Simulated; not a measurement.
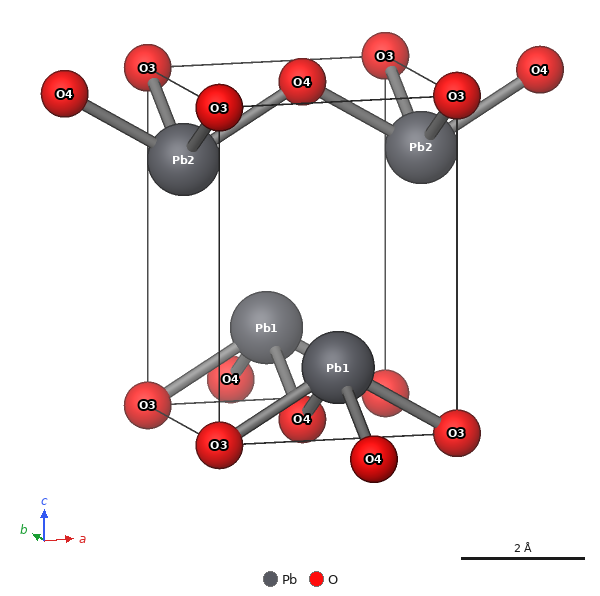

Reference structure: crystalline PbO (built on the PbO type). A ball-and-stick model of the cell of the calculation, seen slightly off an axis.

Theory: DFT PBE, scalar-relativistic, plane waves, PAW. Set-up: plane-wave cutoff 420 eV; k-point mesh 8 × 8 × 6; occupations gaussian; smearing width 0.05 eV; no spin polarisation.

Now this is done to it. The cell is strained by +1.7 % roughly along [2 2 −1], +0.9 % roughly along [1 −2 −1], −2.7 % roughly along [1 0 1] (volume −0.2 %) and atoms are displaced by up to 0.08 Å (root mean square over those that move 0.06 Å) relative to the cell: O4 0.08 Å along [1 1 −3], Pb1 0.05 Å along [−3 −2 0]. No relaxation follows.

Input
```yaml
crystal:
  lattice:
    - [4.039662166, 0.0228697626, -0.0790748756]
    - [0.0228697626, 4.1073631646, 0.0006508336]
    - [-0.1090972633, 0.0008979358, 5.5428513986]
  atoms:
    - { symbol: Pb, position: [0.4901373914, -0.0072511925, 0.213134463] }
    - { symbol: Pb, position: [0.0017144268, 0.5074440142, 0.7929270807] }
    - { symbol: O, position: [0.0036772214, -0.0056600576, 0.007772421] }
    - { symbol: O, position: [0.5044709604, 0.5054672359, -0.0138339648] }
basis:
  ecutwfc: 420
  ecutrho_ratio: 4
kpoints:
  mp_grid: { grid: [8, 8, 6] }
hamiltonian:
  xc: pbe
scf:
  occupations: { method: gaussian, width: 0.05 }
output:
  forces: true
  stress: true
  eigenvalues: true
```

Launched with:
```bash
dft run input.yaml --threads 2 --pin off --max-ram 2662MiB --backend cpu --events-out ev --progress --plain --runs-dir out
```

**What does the calculation give for the changed structure?**

Energy change: +25.1 meV per atom. The pressure goes from 0.0 to 1.2 GPa. The principal stresses (compression positive) are 4.5 GPa along [2 0 1], 0.7 GPa along [2 −2 −3], −1.4 GPa roughly along [1 3 −1]. The largest force is 0.81 eV/Å, on O4, roughly along [1 −1 3]. The forces mostly point back along the displacements (cosine −0.86). The gap on the k-mesh: 1.80 eV before, 1.72 eV after. Near-neighbour distances before and after: O–Pb 2.352 → 2.232 to 2.455 Å. The space group (tolerance 0.01 Å) goes from P4/nmm (No. 129) to P1 (No. 1).

Drawn alike, the variant:

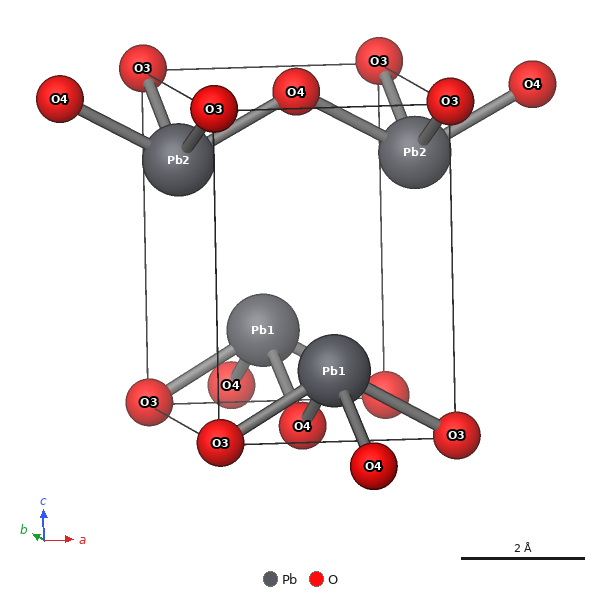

Limits of the set-up: without a dispersion correction the spacing of layers or molecules that only dispersion holds together is unreliable.

Wall-clock times with 4 atoms in the input: PBE cell relaxation, 9.1 s; PBE single point, 21 s. They ran on 2 threads of Arm Neoverse V1. The times give a sense of scale, and aren't a controlled comparison. The hosts were shared, so the times are rough. The program was a development build.
